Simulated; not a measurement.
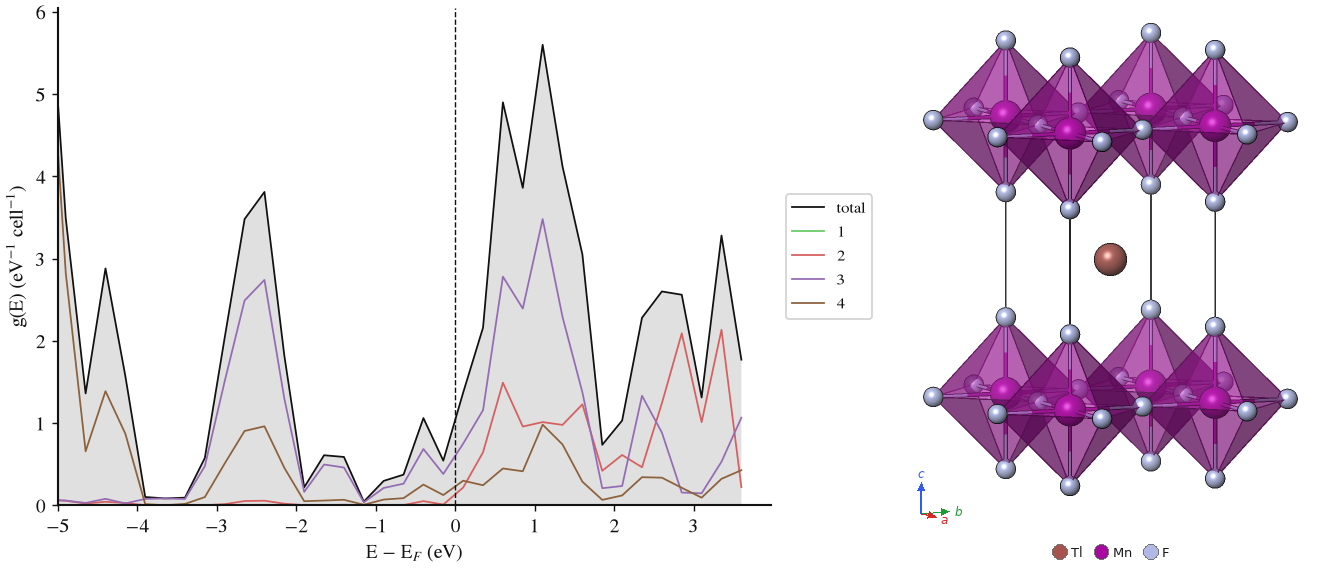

Density of states, beside the structure. Energies are counted from the Fermi level. The partial curves are projected on Löwdin-orthogonalised atomic shells.

The material is MnTlF₄, space group P4/mmm (No. 123), 6 atoms in the cell, a structure borrowed from another compound.

DFT with PBE, PAW plane waves, spin-orbit coupling, 5×5×3 k mesh, 420 eV cutoff, Fermi-Dirac smearing of 0.1 eV.

Q: Assign each number in the legend. The candidates: F 2p, Mn 3d, Tl 5d, Tl 6p.

A: 1 is Tl 5d; 2 is Tl 6p; 3 is Mn 3d; 4 is F 2p.

Q: What is the density of states at the Fermi level?

A: It is a metal. The density of states at the Fermi level isn't well fixed here: it changes fast, and within 0.3 eV it runs from 0.54 to 2 per eV and cell.

The run is magnetic, with a net spin moment of 3.9 μB a cell, so time reversal doesn't pair the spinor levels. The structure was built from a prototype or by substitution, so it need not be a known phase. The atoms aren't at rest in this cell (largest force 2.7 eV/Å), so the relaxed material can differ. The cell is at 17 GPa in this functional.

Run time: the run behind this (6 atoms in its input) took 84 s on 2 threads (processor not recorded). The program was a development build.
